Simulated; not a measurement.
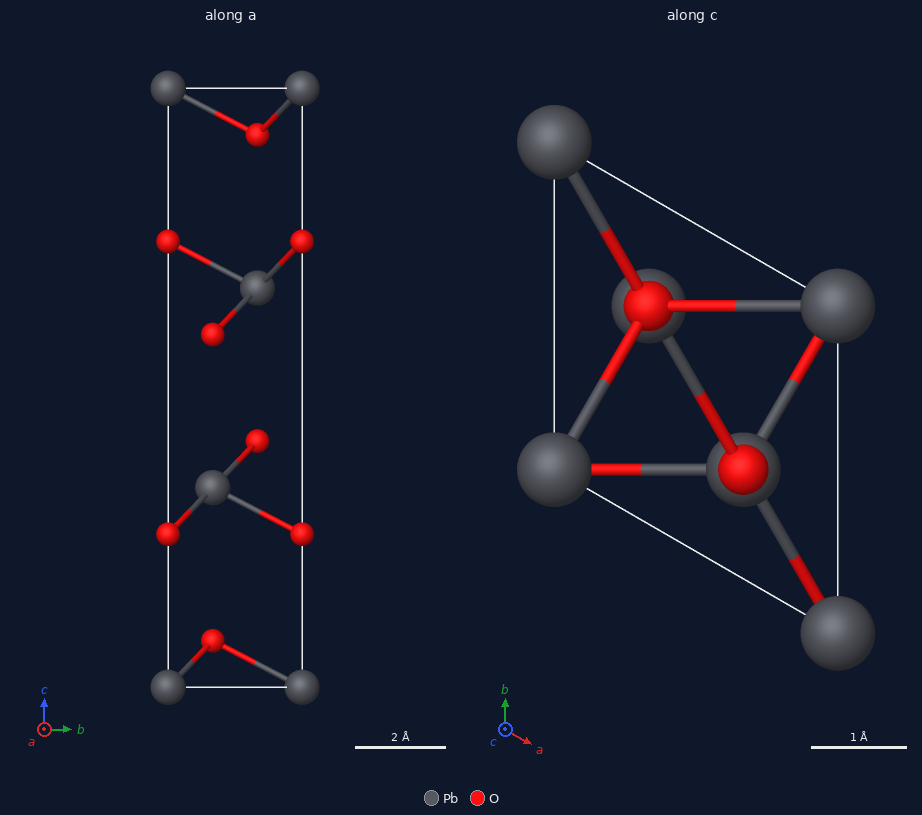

Crystal structure, ball-and-stick style, seen along the a axis and along the c axis. The outline marks the conventional unit cell.

PbO$_{2}$, space group R-3m (No. 166), a = 3.45 Å, b = 3.45 Å, c = 13.34 Å, α = 90.00°, β = 90.00°, γ = 120.00°.

Theory: DFT PBE, spin-orbit coupling, plane waves, PAW. Numerical settings: E_cut = 420 eV, k-points about 0.18 Å⁻¹ apart, Gaussian smearing of 0.05 eV, no moments seeded, so the run stays non-magnetic, spinor wavefunctions.

> Metal or not?

A semiconductor at this level, with a gap of 0.16 eV on the k-mesh (the true edges may lie between mesh points, so the gap can be somewhat smaller).

> What pressure does the calculation give for this cell?

The computed pressure is -0.3 GPa (stretched: it would shrink).

The structure was taken from a structure type filled with these elements by a generator (whether the compound takes this form wasn't checked). Earlier steps of the study, as a rule a relaxation of our own, may have changed the cell and positions, so they can lie some per cent off the listed ones. A calculation with the program used it as input.

Timing: the PBE single point with spin-orbit coupling behind this (3 atoms in its input) took 35 s (wall time) on 2 threads of Arm Neoverse V2, with a peak memory of 0.75 GiB. The command was `dft run input.yaml --threads 2 --pin off --max-ram 2662MiB --backend cpu --events-out ev --progress --plain --runs-dir out`. The host was shared with other jobs. The program was a development build.
